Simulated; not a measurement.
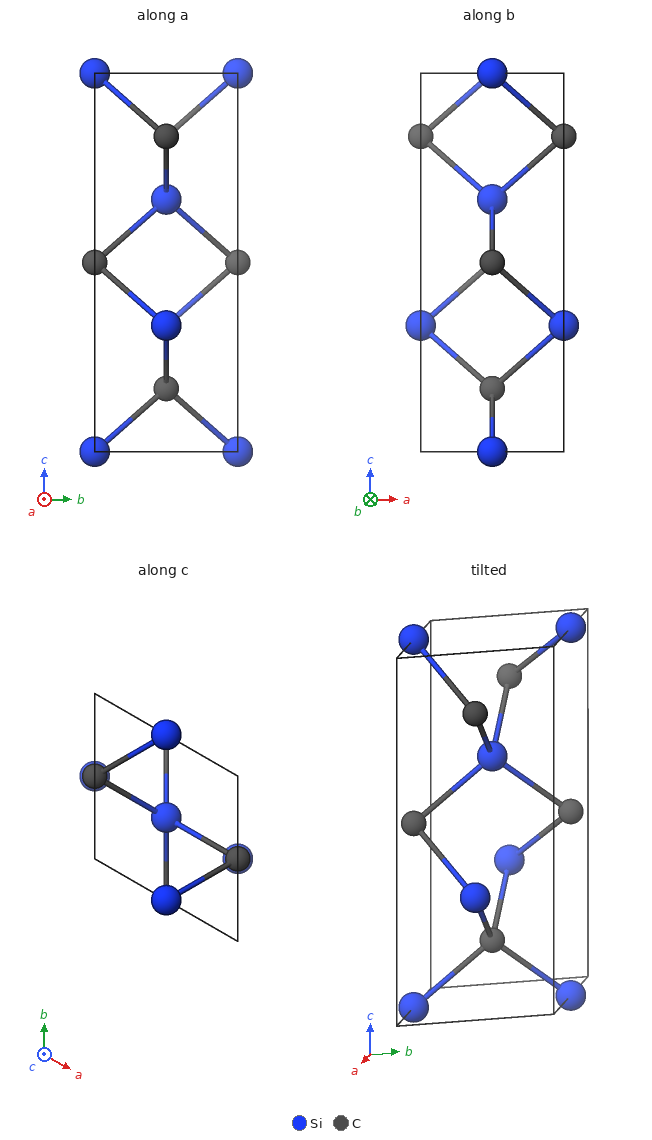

We look at a ball-and-stick model of the crystal along the a axis, along the b axis, along the c axis and slightly off an axis. The parallelepiped is the conventional unit cell.

Lattice parameters: a = 3.085 Å, b = 3.085 Å, c = 7.062 Å, α = 90.00°, β = 90.00°, γ = 120.00°.

**Convert the drawing into a table of Wyckoff sites.**

Space group P6_422 (No. 181).
```tsv
atom	site	x	y	z
Si	3c	0.0000	0.5000	0.3333
C	3d	0.5000	0.5000	0.1667
```

Origin of the cell: a structure type filled with these elements by a generator (whether the compound takes this form wasn't checked). It was relaxed with DFT PBE, scalar-relativistic, plane waves, PAW.

Cost: the PBE cell relaxation behind this took 72 s on one thread of Intel Xeon at 2.5 GHz (Skylake/Cascade Lake). Shared host; development build.
